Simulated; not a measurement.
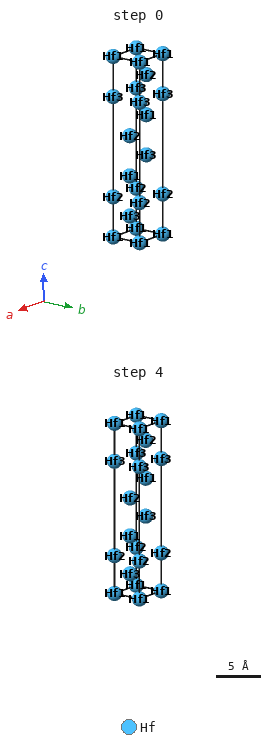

The structure of solid Hf (built on the samarium (9R)_166 type) (coarse preliminary run) before (top) and after (bottom) a relaxation, at one scale.

A spheres-only model of the conventional cell (3 times the calculation's cell), seen from a free direction. Lengths and directions refer to the drawn axes.

Case: samarium (9R) type (R-3m, No. 166).

The calculation used DFT PBEsol, scalar-relativistic, plane waves, PAW. (plane-wave cutoff 420 eV; k-point mesh 6 × 6 × 6; occupations gaussian; smearing width 0.1 eV; no spin polarisation; cell and atoms relaxed; force threshold 0.04 eV/Å; at most 70 steps)

### What changed between the two?

The largest moves relative to the cell, 0.012 Å, are those of Hf2 and Hf3. Hf2 goes along +c. Cell: a = b 3.335 → 3.146 Å (−5.7 %), c 24.175 → 22.786 Å (−5.7 %). Volume −16.1 %. Near-neighbour distances that change, for instance: Hf1–Hf2 3.305 → 3.106 Å, Hf1–Hf1 3.335 → 3.146 Å, Hf2–Hf3 3.305 → 3.136 Å. The space group stays R-3m (No. 166). The energy falls by 0.652 eV per cell of the calculation in 3 accepted moves (4 points after the start). The largest force component goes from 0.061 to 0.004 eV/Å. The pressure goes from −14.65 to −0.03 GPa. The SCF was repeated once at an unchanged geometry on a basis and grid sized afresh for the cell, which shifted the energy by 2.6 meV per cell of the calculation at most. The run took about 30 core-seconds on a shared host.
